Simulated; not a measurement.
## GW calculation, with input and output: CdTe

CdTe (2 atoms in the cell), computed with DFT, HSE06, plane waves, PAW, no spin polarisation (unnamed code).

The structure was built on a prototype by a generator. The geometry comes from this level: r2SCAN. It belongs to a series of runs on one base structure; here: G0W0 settings. Figures and captions count atoms from 1; the log counts them from 0 in places.

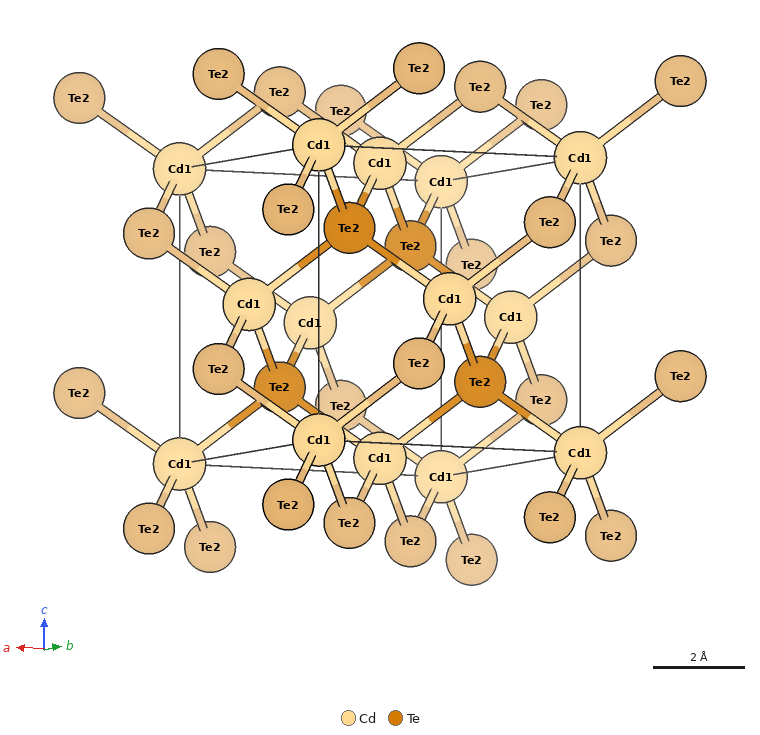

Figure 1. The structure as given in the input (ball-and-stick view of the cell 4 times as large as that of the calculation, set on its symmetry axes, seen at an oblique angle; neighbours outside the cell are drawn fainter; atoms are numbered from 1 in the order of the input). An atom can appear more than once, as a periodic image.

Input file
```yaml
crystal:
  lattice:
    - [0.0, 3.2799551157, 3.2799551157]
    - [3.2799551157, 0.0, 3.2799551157]
    - [3.2799551157, 3.2799551157, 0.0]
  atoms:
    - { symbol: Cd, position: [0.0, 0.0, 0.0] }
    - { symbol: Te, position: [0.25, 0.25, 0.25] }
kpoints:
  mp_grid: { grid: [2, 2, 2] }
hamiltonian:
  xc: hse06
scf:
  occupations: { method: fixed }
gw:
  n_empty_bands: 30
  ecut_chi: 40
  qp_bands: [v1, c1]
  qp_kpoints: band_edges
  screening: { model: contour_deformation }
```

Machine: 4 threads of Arm Neoverse V2, 24 GiB of memory available, shared host.

Launch command:
```bash
dft run input.yaml --threads 4 --pin off --max-ram 3686MiB --backend cpu --events-out ev --progress --plain --runs-dir out
```

Log
```
exact exchange: scf.exx.singularity resolves to wigner_seitz, which cuts the screened interaction at the faces of the exchange supercell's Wigner-Seitz cell, so that each pair interacts once, at the shortest of its separations (the periodic images that this leaves out come, for a point-like exchange hole, to about 0.030 eV on a filled level). The cut falls within the interaction's reach, and what an exchange supercell this small leaves in the energy, the band gaps and, where it is computed, the pressure is not bounded here. The exchange supercell (the smallest cell that an SCF of this deck is solved on times the 2×2×2 mesh of the exchange sum) has its nearest image at L = 9.28 Å, 1.93 times the interaction's range 1/ω = 4.81 Å. A denser mesh of the exchange sum (kpoints.mp_grid; where a k-mesh is refused, the cell repeated along its short axes), shrinks what is left. The k-mesh (kpoints.mp_grid) can leave an error of its own, as it does under a semilocal functional: two runs of this structure under PBE, one on that k-mesh and one on a denser one or on the cell repeated (per cell), show about how large it is in the energy; in a metal the hybrid's can be larger than they show. Converge the k-mesh under the hybrid itself. See scf.exx.q_mesh
Engine: dft, aarch64-unknown-linux-gnu
Pseudopotentials: kind: paw
Pseudopotential: Cd, paw, valence charge 20, recommended cutoff 420 eV (normal), Cd.paw
Pseudopotential: Te, paw, valence charge 16, recommended cutoff 420 eV (normal), Te.paw
Functional definition: HSE06
  parameter a = 0.25
  parameter omega = 0.11/bohr
  exchange = pbe_x - a*pbe_x_sr(omega) + a*exact_x_sr(omega)
  correlation = pbe_c
davidson cushion auto → on  (no smearing: the cushion is to keep the highest requested band from converging to the state above it; pin scf.eigensolver.cushion to override)
Crystal: 2 atoms, lattice volume = 70.572 Å³
Basis set: ecut = 420 eV, 1411 PW (Γ)
Bands: 22, of which v1, the nominal top of the filled ones, is band 18 counted from 1 (17 counted from 0)
Symmetry: 24 space group operations
Space group: F-43m (ITA 216), of the structure as read, at distance tolerance 4.1e-5 Å
k-points: 3 of 8
Non-local potential: Cd, projectors of the file, l = 0: 3, l = 1: 2, l = 2: 2, l = 3: 1
Non-local potential: Te, projectors of the file, l = 0: 2, l = 1: 2, l = 2: 2, l = 3: 2
PAW form: soft (Blöchl's): semilocal exchange-correlation on the pseudo side does not see the compensation charge
PAW frozen core: Cd, regenerated for the run's functional, and the local potential with it (the file was generated under x = pbe(κ = 0.804, μ = 0.2195149727645171), c = pbe(β = 0.06672455060314922))
PAW frozen core: Te, regenerated for the run's functional, and the local potential with it (the file was generated under x = pbe(κ = 0.804, μ = 0.2195149727645171), c = pbe(β = 0.06672455060314922))
PAW one-centre angular grid: Cd, 590 points (default); XC on 64 Gauss nodes
PAW one-centre angular grid: Te, 590 points (default); XC on 64 Gauss nodes
Initial density: superposition of atomic densities (neutral atoms: chi_scale 0, normalization atom), corrected by the library's trained network
Initial wavefunctions: pseudopotential atomic-orbital guess
Functional: x = pbe(κ = 0.804, μ = 0.2195149727645171), c = pbe(β = 0.06672455060314922), warm-up for x = pbe(κ = 0.804, μ = 0.2195149727645171) + 0.25 (exact − pbe) at short range (hse, ω = 0.20786987370883472 Å⁻¹), c = pbe(β = 0.06672455060314922); HSE06 as pw.x's `hse` composes it (authors' and Libxc's form: `xc: wpbeh`)
SCF iter   1: F=—  HF=-15234.143860 eV  |F-HF|=—  |Δ(HF+E_count)|=         —  Δρ=7.29e-3  dr2=9.26e-2  ethr=1.77e-3  ⟨swp⟩=8.0  Hψ=292  notcnv=0
preconditioner: auto → none  [insulator: Δε(μ)=0.640 eV  Ē_g=11.232 eV  n_scr=14 (ndim 8)  ℏωp=18.8 eV  f_vac=0.199]
iter 2 solved again at ethr=1.77e-5 eV; its pass at ethr=2.57e-4 eV (dr2=6.38e-3 eV) is discarded
SCF iter   2: F=—  HF=-15234.120691 eV  |F-HF|=—  |Δ(HF+E_count)|=   2.32e-2  Δρ=2.88e-3  dr2=6.20e-3  ethr=1.77e-5  ⟨swp⟩=3.0  Hψ=319  notcnv=0
SCF iter   3: F=—  HF=-15234.120663 eV  |F-HF|=—  |Δ(HF+E_count)|=   2.82e-5  Δρ=1.24e-3  dr2=1.14e-3  ethr=1.72e-5  ⟨swp⟩=3.0  Hψ=178  notcnv=0
SCF iter   4: F=—  HF=-15234.121081 eV  |F-HF|=—  |Δ(HF+E_count)|=   4.17e-4  Δρ=4.34e-4  dr2=1.03e-4  ethr=3.18e-6  ⟨swp⟩=3.3  Hψ=186  notcnv=0
SCF iter   5: F=-15234.121136 eV  HF=-15234.121131 eV  |F-HF|=4.62e-6  |Δ(HF+E_count)|=   5.02e-5  Δρ=1.11e-4  dr2=4.75e-6  ethr=2.86e-7  ⟨swp⟩=3.3  Hψ=187  notcnv=0
SCF 1 stopped early in 5 iterations: F = -15234.121136 eV  dr2 = 4.75e-6
  greatest PAW one-centre occupation: 1.000 electrons in one spin orbital (limit 2), on the Cd atom at site 0 (counted from 0), in its partial waves of l = 0
Initial density: handed on by an earlier stage of this run
Initial wavefunctions: those handed on with the density
Functional: x = pbe(κ = 0.804, μ = 0.2195149727645171) + 0.25 (exact − pbe) at short range (hse, ω = 0.20786987370883472 Å⁻¹), c = pbe(β = 0.06672455060314922); HSE06 as pw.x's `hse` composes it (authors' and Libxc's form: `xc: wpbeh`)
Exchange kernel: α = 0.2500, screened, ω = 0.2079 Å⁻¹, Wigner–Seitz truncation, v(0) = 812.8260 eV·Å³, q-mesh 2×2×2, nearest image of the exchange supercell L = 9.28 Å, pair-density grid 18×18×18, without the augmentation charges, whose exchange is taken in its separable form by FFT convolution over the k-point mesh (sized by the pseudopotential files, 27×27×27 at the most), smooth part of the exact exchange by density-matrix convolution
Frozen-core exchange: fock
SCF iter   1: F=—  HF=-15242.513205 eV  |F-HF|=—  |Δ(HF+E_count)|=         —  Δρ=5.44e-3  dr2=1.57e-2  ethr=1.32e-7  ⟨swp⟩=7.7  Hψ=350  notcnv=0
preconditioner: auto → none  [insulator: Δε(μ)=1.593 eV  Ē_g=13.178 eV  n_scr=14 (ndim 8)  ℏωp=18.8 eV  f_vac=0.227]
SCF iter   2: F=—  HF=-15242.509337 eV  |F-HF|=—  |Δ(HF+E_count)|=   3.87e-3  Δρ=1.91e-3  dr2=1.75e-3  ethr=1.32e-7  ⟨swp⟩=4.3  Hψ=275  notcnv=0
SCF iter   3: F=—  HF=-15242.516122 eV  |F-HF|=—  |Δ(HF+E_count)|=   6.78e-3  Δρ=1.30e-3  dr2=7.29e-4  ethr=1.32e-7  ⟨swp⟩=4.7  Hψ=254  notcnv=0
SCF iter   4: F=—  HF=-15242.516022 eV  |F-HF|=—  |Δ(HF+E_count)|=   1.00e-4  Δρ=3.84e-4  dr2=8.90e-5  ethr=1.32e-7  ⟨swp⟩=4.0  Hψ=209  notcnv=0
SCF iter   5: F=—  HF=-15242.516023 eV  |F-HF|=—  |Δ(HF+E_count)|=   1.76e-6  Δρ=2.01e-5  dr2=1.27e-5  ethr=1.32e-7  ⟨swp⟩=3.0  Hψ=157  notcnv=0
SCF iter   6: F=—  HF=-15242.516159 eV  |F-HF|=—  |Δ(HF+E_count)|=   1.35e-4  Δρ=1.30e-4  dr2=8.03e-6  ethr=6.01e-10  ⟨swp⟩=5.3  Hψ=282  notcnv=0  defer=1
SCF iter   7: F=-15242.516156 eV  HF=-15242.516156 eV  |F-HF|=4.12e-8  |Δ(HF+E_count)|=   2.82e-6  Δρ=8.25e-6  dr2=1.86e-7  ethr=6.01e-10  ⟨swp⟩=4.0  Hψ=223  notcnv=0
SCF 2 stopped early in 7 iterations: F = -15242.516156 eV  dr2 = 1.86e-7
  greatest PAW one-centre occupation: 1.000 electrons in one spin orbital (limit 2), on the Cd atom at site 0 (counted from 0), in its partial waves of l = 1
hybrid outer 1: dexx = +8.190e-3 eV, tail = 6.34e-5 eV
Exchange kernel: α = 0.2500, screened, ω = 0.2079 Å⁻¹, Wigner–Seitz truncation, v(0) = 812.8260 eV·Å³, q-mesh 2×2×2, nearest image of the exchange supercell L = 9.28 Å, pair-density grid 18×18×18, without the augmentation charges, whose exchange is taken in its separable form by FFT convolution over the k-point mesh (sized by the pseudopotential files, 27×27×27 at the most), smooth part of the exact exchange by density-matrix convolution
Frozen-core exchange: fock
SCF iter   1: F=—  HF=-15242.516253 eV  |F-HF|=—  |Δ(HF+E_count)|=         —  Δρ=4.33e-5  dr2=8.35e-7  ethr=8.81e-7  ⟨swp⟩=2.7  Hψ=149  notcnv=0
preconditioner: auto → none  [insulator: Δε(μ)=1.632 eV  Ē_g=13.121 eV  n_scr=14 (ndim 8)  ℏωp=18.8 eV  f_vac=0.227]
iter 2 solved again at ethr=2.03e-10 eV; its pass at ethr=2.23e-9 eV (dr2=7.30e-8 eV) is discarded
SCF iter   2: F=—  HF=-15242.516253 eV  |F-HF|=—  |Δ(HF+E_count)|=   3.54e-8  Δρ=1.53e-5  dr2=1.04e-7  ethr=2.03e-10  ⟨swp⟩=2.0  Hψ=364  notcnv=0
SCF iter   3: F=-15242.516253 eV  HF=-15242.516253 eV  |F-HF|=2.33e-8  |Δ(HF+E_count)|=   1.85e-8  Δρ=5.58e-6  dr2=4.97e-8  ethr=2.03e-10  ⟨swp⟩=3.7  Hψ=174  notcnv=0
SCF 3 converged in 3 iterations: F = -15242.516253 eV  dr2 = 4.97e-8
  greatest PAW one-centre occupation: 1.001 electrons in one spin orbital (limit 2), on the Cd atom at site 0 (counted from 0), in its partial waves of l = 1
```

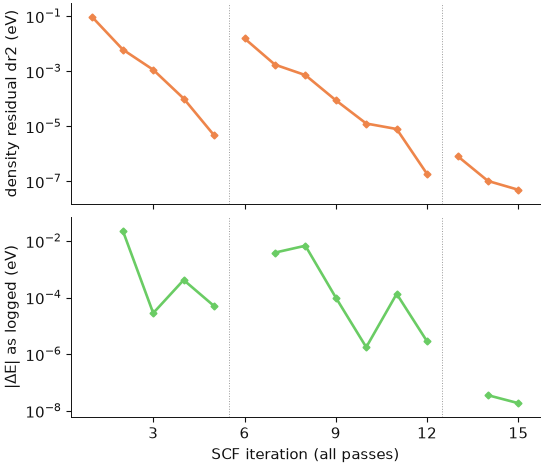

Figure 2. Convergence of the self-consistent field: density residual dr2 and size of the energy change against the SCF iteration. The run starts with a semilocal functional; after that each stretch between dotted lines is one SCF of the hybrid functional between two exact rebuilds of the exchange operator by the outer loop. Early passes are stopped at a loose threshold. The passes take 5, 7 and 3 iterations.

```
hybrid outer 2: dexx = +2.869e-7 eV, tail = 1.23e-7 eV, Δε = 2.42e-3 eV (about 1.83e-4 eV left of the loop's levels)
NSCF: frozen V_eff on 3 k-points
Exchange-term sweep: 0 of 3 (spin, k) points
Exchange-term sweep: 1 of 3 (spin, k) points
Exchange-term sweep: 2 of 3 (spin, k) points
Exchange-term sweep: 3 of 3 (spin, k) points
G₀W₀ screening: q 1/3
G₀W₀ screening: q 2/3
G₀W₀ screening: q 3/3
G₀W₀ self-energy: k 1/3
G₀W₀ self-energy: k 2/3
G₀W₀ self-energy: k 3/3
NSCF: frozen V_eff on 1 k-points
NSCF: frozen V_eff on 1 k-points
hybrid SCF converged: 2 outer / 10 inner (+5 warm-up), last move |dexx| = 2.87e-7 eV, tail = 1.23e-7 eV
Stability not checked: this state was not tested for a lower state beside it, because the functional holds exact exchange (a hybrid, or Hartree-Fock), whose exchange loop this test does not read (fock_operator; see scf.lower_state_search)
Free energy (F): -15242.516253 eV
Frozen-core exchange: fock
Harris-Foulkes:  -15242.516253 eV  (|F-HF|=2.33e-8)
Internal energy: -15242.516253 eV  (E = F + TS)
E sigma→0 (E₀):  -15242.516253 eV
Fermi energy:    6.621262 eV
--- Per-component energies (eV) ---
  E_band       = -887.319064
  E_kinetic    = 688.059004
  E_local      = -5508.627715  (includes V_loc(G=0)·N_el)
  E_nonlocal   = -276.213170
  E_hartree    = 2777.217191
  E_xc         = -241.100791
  E_vxc        = -259.128114  (∫ρ·V_xc dr)
  E_exx        = -133.721765  (= α·E_x^exact, valence–valence)
  E_paw        = -8682.976570  (= ΣΔE_a)
  E_vpaw       = -818.411631  (= ΣTr[D̂ρ^β])
  E_aug_tail   = -0.000169  (compensation charges beyond the density's cutoff)
  E_ewald      = -3864.369555
  E_core_change = -0.782715  (= ΣΔE_core)
  E_smearing   = -0.000000  (= −TS)
  E_closure    = -0.000000  (closes the sum)
  Σ components = -15242.516253   (vs F -15242.516253, Δ=1.82e-12)
--- Band table (eV) ---
  k-point 0: bands = ["-100.8682", "-60.5947", "-60.5947", "-60.5947", "-31.1407", "-31.1407", "-31.1407", "-31.1315", "-31.1315", "-5.1565", "-3.1224", "-3.1224", "-3.1224", "-2.8937", "-2.8937", "6.6213", "6.6213", "6.6213", "8.2534", "12.0637"]
  k-point 1: bands = ["-100.8679", "-60.5946", "-60.5946", "-60.5939", "-31.1408", "-31.1407", "-31.1407", "-31.1313", "-31.1313", "-4.8683", "-3.0672", "-3.0672", "-2.8866", "-2.8866", "-2.3967", "2.1682", "5.8557", "5.8557", "9.2858", "12.6475"]
  k-point 2: bands = ["-100.8678", "-60.5944", "-60.5944", "-60.5940", "-31.1409", "-31.1407", "-31.1407", "-31.1312", "-31.1312", "-4.7917", "-2.9849", "-2.9849", "-2.9674", "-2.8681", "-2.1900", "2.2391", "4.7779", "4.7779", "10.0011", "10.1273"]
  guard bands above this table: 2 of the run's 22 bands. The solve was not asked for them (output.publish_guard_bands: true or output.eigenvalues: true publishes all)
--- G₀W₀: contour deformation, 7 samples at zero and on the imaginary axis and 1 off it, 8 q-points, 30 empty bands' worth ---
  eigenvalues of the whole cell's RPA ε∞ on this k-mesh (on a slab, of 1 + 4πα/V) = 27.2943, 27.2943, 27.2943; static W/v taken at q = 0 is 0.036638
  gw.qp_kpoints: band_edges: 3 of 3 stored k-points solved, in 1 pass; an edge of the gap read off the rows below is read off those points alone
    ik  band        ε_KS         Σx   Σc(E_QP)       V_xc       Z   E_QP_lin       E_QP  E_QP is
     0    18      6.6213   -18.1540     2.7217   -15.9380  0.7751     7.1222     7.1269  root
     0    19      8.2534    -8.0893    -3.8696   -12.4239  0.7870     8.7232     8.7184  root
     1    18      5.8557   -17.1188     2.7227   -14.8290  0.7692     6.2848     6.2886  root
     1    19      9.2858    -7.3276    -3.7807   -11.4769  0.7857     9.6574     9.6544  root
     2    18      4.7779   -15.8181     2.7439   -13.4045  0.7558     5.1053     5.1082  root
     2    19     10.0011    -4.9452    -3.6712    -8.4997  0.7922     9.8846     9.8842  root
```

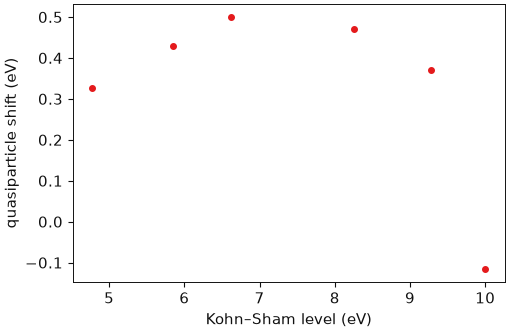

Figure 3. Quasiparticle corrections (linearised) against the Kohn–Sham levels, for the bands and k-points computed. On this mesh the gap goes from 1.63 to 1.59 eV.

Results in brief

| quantity | value |
| --- | --- |
| outcome | converged |
| space group (tolerance 0.01 Å) | F-43m (216) |
| electrons treated | 36 |
| free energy | −15242.5163 eV |
| Fermi energy | 6.621 eV |
| gap on the k-point mesh | 1.63 eV |
| quasiparticle gap on the mesh | 1.59 eV |
| wall time | 6.6 s (CPU time 19 s) |
| peak memory | 0.44 GiB |

Settings noted for this run: G0W0 settings. The GW levels are not extrapolated in basis or mesh. The program warns: the mesh for exact exchange is coarse. The mesh needn't hold the band edges, so the true gap of this method can differ. The k-point mesh may be coarse for a cell of this size, so the results may not be converged.
